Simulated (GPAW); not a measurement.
# Screening of a field by Zr2C(OH)2 MXene monolayer, part 2 of 2

Wanted: the out-of-plane polarisability of Zr2C(OH)2 MXene monolayer.

GPAW 26.7.0; GPAW, PAW setups; layer in a repeated cell with vacuum, relaxation of atoms and in-plane cell (the session's first sound run).

So far, dipole along the normal (e·Å): step 2 (relaxing the atoms) 7.9e-4; step 3 (the slab's potential) -2.5e-4; step 4 (field on) -0.139.

## (5) Field on

Level of this step: GPAW, PAW setups; slab in vacuum (GPAW).

Input file run.py:

```python
import json
import numpy as np
from ase import Atoms
from gpaw import GPAW, PW
from gpaw.external import ConstantElectricField

slab = Atoms(
    ['H', 'O', 'Zr', 'C', 'Zr', 'O', 'H'],
    positions=[
        [-0.00000, 1.89192, 9.00000],
        [-0.00000, 1.89192, 9.97622],
        [1.63844, 0.94595, 11.33937],
        [-0.00000, 0.00000, 12.59094],
        [-0.00000, 1.89192, 13.84251],
        [1.63844, 0.94595, 15.20567],
        [1.63844, 0.94595, 16.18189]],
    cell=[[3.27688, -0.0, 0.0], [-1.63844, 2.83787, 0.0], [0.0, 0.0, 25.1819]],
    pbc=[True, True, False])

slab.calc = GPAW(mode=PW(500), xc='PBE', kpts={'size': (12, 12, 1), 'gamma': True},
                 occupations={'name': 'fermi-dirac', 'width': 0.05}, nbands='160%',
                 convergence={'density': 1e-05}, maxiter=200,
                 poissonsolver={'dipolelayer': 'xy'},
                 external=ConstantElectricField(-0.1, [0, 0, 1]),
                 symmetry={'tolerance': 1e-3}, txt='slab.txt')
result = {}
energy = slab.get_potential_energy()
fermi = slab.calc.get_fermi_level()
v = slab.calc.get_electrostatic_potential().mean((0, 1)) - fermi
n = slab.calc.get_pseudo_density().mean((0, 1))
L = slab.cell[2, 2]
z = np.arange(len(v)) * L / len(v)
low, high = slab.positions[:, 2].min(), slab.positions[:, 2].max()
below, above = np.interp([low - 6.8, high + 6.8], z, v)
slopes = [np.interp(x, z, np.gradient(v, z)) for x in (low - 6.8, high + 6.8)]
eps = np.array([[slab.calc.get_eigenvalues(k, s) for k in range(len(slab.calc.get_ibz_k_points()))]
                for s in range(slab.calc.get_number_of_spins())]) - fermi
top, bottom = eps[eps < 0].max(), eps[eps > 0].min()
dipole = slab.get_dipole_moment()[2]
print(f'energy {energy:.4f} eV, Fermi level {fermi:.4f} eV, dipole {dipole:.5f} e A')
print(f'potential 6.8 A off the faces, from the Fermi level: lower {below:.4f} eV, upper {above:.4f} eV')
print(f'slope of the potential there: lower {slopes[0]:.5f}, upper {slopes[1]:.5f} eV/A')
print(f'nearest levels on the mesh: {top:.4f} and {bottom:.4f} eV')
print('magnetic moment', round(slab.get_magnetic_moment(), 3))
result.update(energy=energy, fermi=fermi, dipole=dipole, below=below, above=above, slopes=slopes, edges=[top, bottom],
              z=z.tolist(), v=v.tolist(), n=n.tolist(), positions=slab.positions.tolist(),
              forces=slab.get_forces(apply_constraint=False).tolist(), moments=slab.get_magnetic_moments().tolist())
json.dump(result, open('result.json', 'w'))
```

On the command line:

```sh
$ OMP_NUM_THREADS=1 OPENBLAS_NUM_THREADS=1 python run.py
```

Log:

```text
energy -50.4089 eV, Fermi level 1.4990 eV, dipole -0.06942 e A
potential 6.8 A off the faces, from the Fermi level: lower 1.4381 eV, upper 2.7883 eV
slope of the potential there: lower -0.00074, upper 0.00166 eV/A
nearest levels on the mesh: -0.0009 and 0.0059 eV
magnetic moment 0.0
```

Wall time 8.4 min (1 thread of Arm Neoverse V1, shared host); peak memory 0.69 GiB.

This step gave:

```
dipole along the normal                                         : -0.06942 e·Å
levels nearest the Fermi level on the mesh                      : -8.65e-4, 0.005853 eV from the Fermi level
potential below the slab, the applied field's own ramp left out : 1.438 eV from the Fermi level
potential above the slab, the applied field's own ramp left out : 2.788 eV from the Fermi level
```

The electrostatic potential energy of an electron (without an applied field's), less the Fermi level, planar mean oscillates, so the rows of the table below give means over windows of 1.77 Å about each position, cut where the curve ends. Its maxima inside the range that stand out by 2 % of the span (Å: eV): 9.3: -0.645, 10.4: -6.15, 12.2: -7.72, 13.0: -7.64, 14.7: -5.70, 15.9: 0.0607. Its minima: 9.0: -1.55, 10.0: -10.1, 11.4: -22.4, 12.6: -11.2, 13.8: -22.2, 15.2: -9.50, 16.2: -0.751.

Table of electrostatic potential energy of an electron (without an applied field's), less the Fermi level, planar mean by z; means over each step:

```csv
z (Å),"electrostatic potential energy of an electron (without an applied field's), less the Fermi level, planar mean (eV)"
0.89,1.51
2.66,1.44
4.43,1.43
6.20,1.34
7.97,0.544
9.74,-4.75
11.51,-14.5
13.28,-13.9
15.05,-6.76
16.82,0.934
18.59,2.51
20.36,2.75
22.13,2.78
23.90,2.79
```

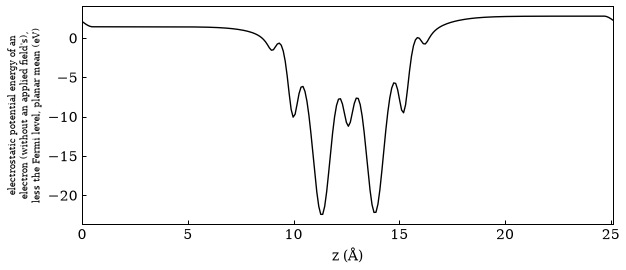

Electrostatic potential energy of an electron (without an applied field's), less the Fermi level, planar mean, plotted against z.

Force by atom:

```csv
atom,x (eV/Å),y (eV/Å),z (eV/Å),size
H1,0.000,0.000,-0.093,0.093
O2,0.000,0.000,-0.005,0.005
Zr3,0.000,0.000,0.033,0.033
C4,0.000,0.000,-0.004,0.004
Zr5,0.000,0.000,0.002,0.002
O6,0.000,0.000,-0.042,0.042
H7,0.000,0.000,0.113,0.113
```

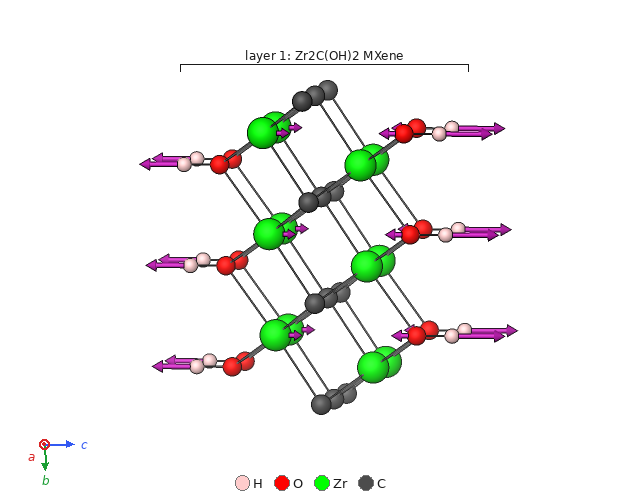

Force as arrows, the longest 0.113 eV/Å. 2×3×1 cells are drawn. Some periodic images of atoms are drawn too.

The dipole is now -0.0694 e Å, against -2.5e-4 in the run without a field.

## (6) In a field

Changes to run.py since step 5:

```diff
@@ -23,3 +23,3 @@
                  poissonsolver={'dipolelayer': 'xy'},
-                 external=ConstantElectricField(-0.1, [0, 0, 1]),
+                 external=ConstantElectricField(-0.05, [0, 0, 1]),
                  symmetry={'tolerance': 1e-3}, txt='slab.txt')
```

Log:

```text
energy -50.4063 eV, Fermi level 1.5030 eV, dipole -0.03467 e A
potential 6.8 A off the faces, from the Fermi level: lower 1.7669 eV, upper 2.4412 eV
slope of the potential there: lower -0.00084, upper 0.00126 eV/A
nearest levels on the mesh: -0.0007 and 0.0065 eV
magnetic moment 0.0
```

Run time: 7.5 min. Hardware: 1 thread; peak memory 0.69 GiB.

## (7) In a field

Changes to run.py since step 6:

```diff
@@ -23,3 +23,3 @@
                  poissonsolver={'dipolelayer': 'xy'},
-                 external=ConstantElectricField(-0.05, [0, 0, 1]),
+                 external=ConstantElectricField(0.05, [0, 0, 1]),
                  symmetry={'tolerance': 1e-3}, txt='slab.txt')
```

Log:

```text
energy -50.4063 eV, Fermi level 1.5030 eV, dipole 0.03467 e A
potential 6.8 A off the faces, from the Fermi level: lower 2.4412 eV, upper 1.7669 eV
slope of the potential there: lower -0.00126, upper 0.00084 eV/A
nearest levels on the mesh: -0.0007 and 0.0065 eV
magnetic moment 0.0
```

Wall time 7.6 min (1 thread); peak memory 0.69 GiB.

## (8) Field on

Changes to run.py since step 7:

```diff
@@ -23,3 +23,3 @@
                  poissonsolver={'dipolelayer': 'xy'},
-                 external=ConstantElectricField(0.05, [0, 0, 1]),
+                 external=ConstantElectricField(0.1, [0, 0, 1]),
                  symmetry={'tolerance': 1e-3}, txt='slab.txt')
```

Log:

```text
energy -50.4089 eV, Fermi level 1.4990 eV, dipole 0.06942 e A
potential 6.8 A off the faces, from the Fermi level: lower 2.7883 eV, upper 1.4380 eV
slope of the potential there: lower -0.00166, upper 0.00074 eV/A
nearest levels on the mesh: -0.0009 and 0.0059 eV
magnetic moment 0.0
```

It took 8.3 min on 1 thread; peak memory 0.71 GiB.

The electrostatic potential energy of an electron (without an applied field's), less the Fermi level, planar mean oscillates, so the rows of the table below give means over windows of 1.77 Å about each position, cut where the curve ends. Its maxima inside the range that stand out by 2 % of the span (Å: eV): 0.6: 2.79, 9.3: 0.0606, 10.4: -5.70, 12.2: -7.64, 13.0: -7.72, 14.7: -6.15, 15.9: -0.645. Its minima: 9.0: -0.752, 10.0: -9.50, 11.4: -22.2, 12.6: -11.2, 13.8: -22.4, 15.2: -10.1, 16.2: -1.55.

The electrostatic potential energy of an electron (without an applied field's), less the Fermi level, planar mean by z; means over each step:

```csv
z (Å),"electrostatic potential energy of an electron (without an applied field's), less the Fermi level, planar mean (eV)"
0.89,2.72
2.66,2.79
4.43,2.77
6.20,2.61
7.97,1.56
9.74,-4.14
11.51,-14.3
13.28,-14.1
15.05,-7.28
16.82,6.5e-4
18.59,1.28
20.36,1.42
22.13,1.44
23.90,1.44
```

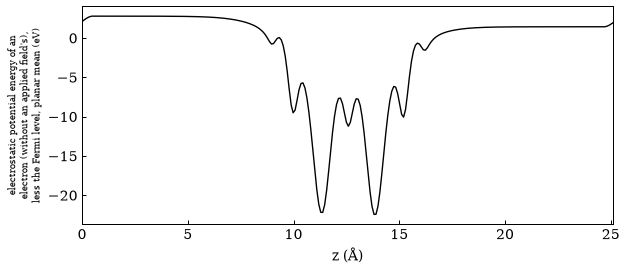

Electrostatic potential energy of an electron (without an applied field's), less the Fermi level, planar mean, plotted against z.

The dipole is now 0.0694 e Å, against -2.5e-4 in the run without a field.

## (9) Field on

Changes to run.py since step 8:

```diff
@@ -23,3 +23,3 @@
                  poissonsolver={'dipolelayer': 'xy'},
-                 external=ConstantElectricField(0.1, [0, 0, 1]),
+                 external=ConstantElectricField(0.2, [0, 0, 1]),
                  symmetry={'tolerance': 1e-3}, txt='slab.txt')
```

Log:

```text
energy -50.4194 eV, Fermi level 1.4822 eV, dipole 0.13929 e A
potential 6.8 A off the faces, from the Fermi level: lower 3.5062 eV, upper 0.7974 eV
slope of the potential there: lower -0.00325, upper 0.00068 eV/A
nearest levels on the mesh: -0.0012 and 0.0017 eV
magnetic moment 0.0
```

It took 7.5 min on 1 thread; peak memory 0.7 GiB.

The dipole is now 0.139 e Å, against -2.5e-4 in the run without a field.

## (10) In a field

Changes to run.py since step 9:

```diff
@@ -23,3 +23,3 @@
                  poissonsolver={'dipolelayer': 'xy'},
-                 external=ConstantElectricField(0.2, [0, 0, 1]),
+                 external=ConstantElectricField(0.3, [0, 0, 1]),
                  symmetry={'tolerance': 1e-3}, txt='slab.txt')
```

Log:

```text
energy -50.4370 eV, Fermi level 1.4503 eV, dipole 0.21047 e A
potential 6.8 A off the faces, from the Fermi level: lower 4.2709 eV, upper 0.1796 eV
slope of the potential there: lower -0.00713, upper 0.00081 eV/A
nearest levels on the mesh: -0.0019 and 0.0050 eV
magnetic moment 0.0
```

Run time: 7.9 min. Hardware: 1 thread; peak memory 0.69 GiB.

The electrostatic potential energy of an electron (without an applied field's), less the Fermi level, planar mean oscillates, so the rows of the table below give means over windows of 1 Å about each position, cut where the curve ends. Its maxima inside the range that stand out by 2 % of the span (Å: eV): 0.6: 4.28, 9.3: 0.749, 10.4: -5.26, 12.2: -7.57, 13.0: -7.79, 14.7: -6.61, 15.9: -1.36. Its minima: 9.0: 0.0219, 10.0: -8.96, 11.4: -21.9, 12.6: -11.2, 13.9: -22.7, 15.2: -10.6, 16.2: -2.35.

Table of electrostatic potential energy of an electron (without an applied field's), less the Fermi level, planar mean by z; means over each step:

| z (Å) | electrostatic potential energy of an electron (without an applied field's), less the Fermi level, planar mean (eV) |
| --- | --- |
| 0 | 3.50 |
| 1 | 4.28 |
| 2 | 4.27 |
| 3 | 4.26 |
| 4 | 4.23 |
| 5 | 4.17 |
| 6 | 4.00 |
| 7 | 3.60 |
| 8 | 2.69 |
| 9 | 0.632 |
| 10 | -5.74 |
| 11 | -15.3 |
| 12 | -11.5 |
| 13 | -10.4 |
| 14 | -18.2 |
| 15 | -8.20 |
| 16 | -2.15 |
| 17 | -0.535 |
| 18 | 0.0138 |
| 19 | 0.137 |
| 20 | 0.169 |
| 21 | 0.177 |
| 22 | 0.179 |
| 23 | 0.180 |
| 24 | 0.180 |
| 25 | 0.558 |

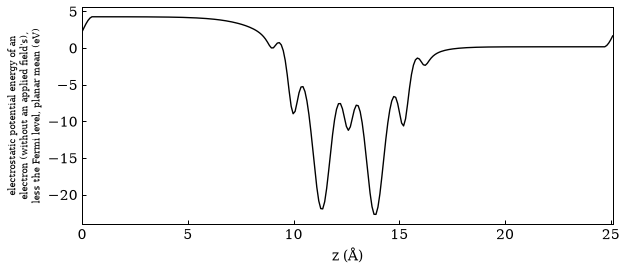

Electrostatic potential energy of an electron (without an applied field's), less the Fermi level, planar mean against z.

The dipole is now 0.210 e Å, against -2.5e-4 in the run without a field.

## (11) The series

The members are put on one axis.

This step: induced dipole against applied field (GPAW 26.7.0).

Dipole along the normal against field:

| field (V/Å) | dipole along the normal (e·Å) |
| --- | --- |
| -0.200 | -0.139 |
| -0.100 | -0.0694 |
| -0.050 | -0.0347 |
| 0.000 | -2.5e-4 |
| 0.050 | 0.0347 |
| 0.100 | 0.0694 |
| 0.200 | 0.139 |
| 0.300 | 0.210 |

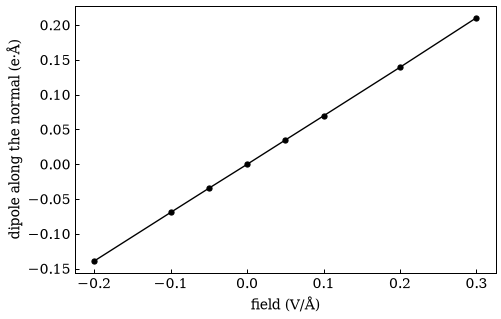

Dipole along the normal, plotted against field.

## (12) A changed run

One more run, with changed settings.

This step: GPAW, PAW setups; slab in vacuum (GPAW 26.7.0).

Changes to run.py since step 10:

```diff
@@ -4,3 +4,2 @@
 from gpaw import GPAW, PW
-from gpaw.external import ConstantElectricField
 
@@ -19,7 +18,6 @@
 
-slab.calc = GPAW(mode=PW(500), xc='PBE', kpts={'size': (12, 12, 1), 'gamma': True},
+slab.calc = GPAW(mode=PW(500), xc='PBE', kpts={'size': (1, 1, 1), 'gamma': True},
                  occupations={'name': 'fermi-dirac', 'width': 0.05}, nbands='160%',
-                 convergence={'density': 1e-05}, maxiter=200,
+                 convergence={'density': 1e-05}, maxiter=100,
                  poissonsolver={'dipolelayer': 'xy'},
-                 external=ConstantElectricField(0.3, [0, 0, 1]),
                  symmetry={'tolerance': 1e-3}, txt='slab.txt')
```

Log:

```text
energy -42.7496 eV, Fermi level 0.9547 eV, dipole -0.00024 e A
potential 6.8 A off the faces, from the Fermi level: lower 2.9940 eV, upper 2.9989 eV
slope of the potential there: lower -0.00052, upper 0.00052 eV/A
nearest levels on the mesh: -0.1451 and 0.1805 eV
magnetic moment 0.0
```

It took 9.8 s on 1 thread; peak memory 0.22 GiB.

The run finished. A setting was moved off its sound value on purpose, so it serves as a test and not as the result.

The fault put into the input: one k-point (kpts = [1, 1]).

Side by side:

```csv
quantity,this run,sound run,difference
upper work function (eV),2.9989,2.1040,0.895
lower work function (eV),2.9940,2.0991,0.895
```

One result that differs is the lower work function, 2.99 eV against 2.10 eV.

## (13) Results

| Property | Result |
| --- | --- |
| work function, both faces | 2.10 eV |
| dipole along the normal | -2.5e-4 e Å |
| induced dipole per field | 0.698 e Å per V/Å |
| out-of-plane polarisability per area, α/(ε0 A) | 13.6 Å |

What this shows: The field induces 0.698 e Å per V/Å, a polarisable thickness α/(ε0 A) of 13.6 Å beside 7.18 Å between the outermost nuclei. A perfect conductor would give the distance between its two image planes; a dielectric of thickness t gives t(1 - 1/ε). The induced dipole is linear in the field over this range. The small printed dipole stands for a step of 4.8 meV from the lower to the upper face, and the probes find 4.9 meV; values this small are near the numerical noise of both. The layer's cell and atoms come from the relaxation; spin-orbit coupling and temperature are left out.

[Logs are printed without paths, hosts, clocks, repeated set-up lines and the standing remarks that a program may print on its own settings, such as how far it seeks lower states.]

[Hosts, paths, dates, database ids (printed as entryN), source tags and the programs' standing remarks are cut or masked in the printed files.]
